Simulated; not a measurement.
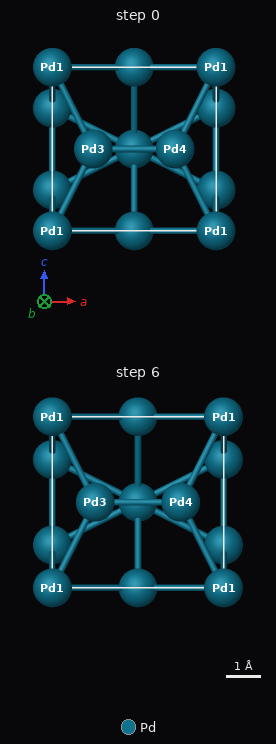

The structure of crystalline Pd (a generated structure, set up in Pm-3n) before (top) and after (bottom) a relaxation, at one scale.

The picture is a ball-and-stick view of the cell of the calculation, seen along the b axis.

Phase: A15.

Computed with an electronic-structure code, DFT, BLYP, plane waves (420 eV) with PAW, scalar-relativistic. (plane-wave cutoff 420 eV; k-point mesh 5 × 5 × 5; occupations fermi dirac; smearing width 0.1 eV; no spin polarisation; cell and atoms relaxed; force threshold 0.01 eV/Å; at most 60 steps)

Summarise the run.

No atom moves by more than 0.005 Å relative to the cell. Cell: a = b = c 4.901 → 5.126 Å (+4.6 %). Volume +14.4 %. Among the contacts that change: Pd–Pd 2.740 → 2.866 Å, Pd–Pd 2.450 → 2.563 Å. The space group stays Pm-3n (No. 223). After 4 accepted moves (6 points after the start) the energy has fallen by 1.122 eV per cell of the calculation. All forces vanish by symmetry, so only the cell relaxes. The pressure goes from 24.47 to 0.00 GPa. The SCF was repeated twice at an unchanged geometry on a basis and grid sized afresh for the cell, which shifted the energy by 6.9 meV per cell of the calculation at most. Cost: 12 s on 4 threads of Arm Neoverse V1, on a shared host, peak memory 0.56 GiB.
